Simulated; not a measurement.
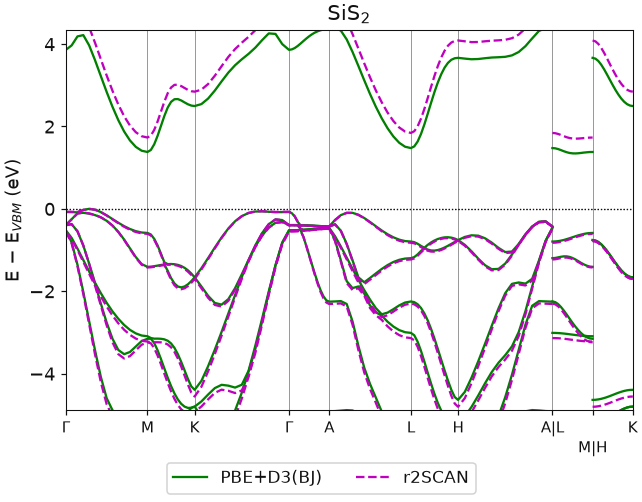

Band structures of SiS₂, space group P-3m1, 3 atoms in the cell, by two methods on the same cell. Each is counted from its own valence-band top.

> How do the methods compare?

PBE+D3(BJ) gives a gap of 1.35 eV along the path and r2SCAN gives a gap of 1.70 eV along the path. Over the top 3 filled bands the two differ by 0.04 eV on average.

Settings. PBE+D3(BJ): DFT PBE+D3(BJ), scalar-relativistic, plane waves, PAW, no spin polarisation, 12×12×6 k mesh, 420 eV cutoff, Gaussian smearing of 0.02 eV. r2SCAN: DFT r2SCAN, scalar-relativistic, plane waves, PAW, no spin polarisation, 12×12×6 k mesh, 500 eV cutoff.

The structure is an invented one, so it need not be a known or stable phase.

Of two timed runs behind this (inputs of 3 atoms), the shorter took 49 s of wall time and the longer 66 s, on one thread of Intel Xeon Platinum 8488C (Sapphire Rapids). The hosts were shared, and the program was a development build.
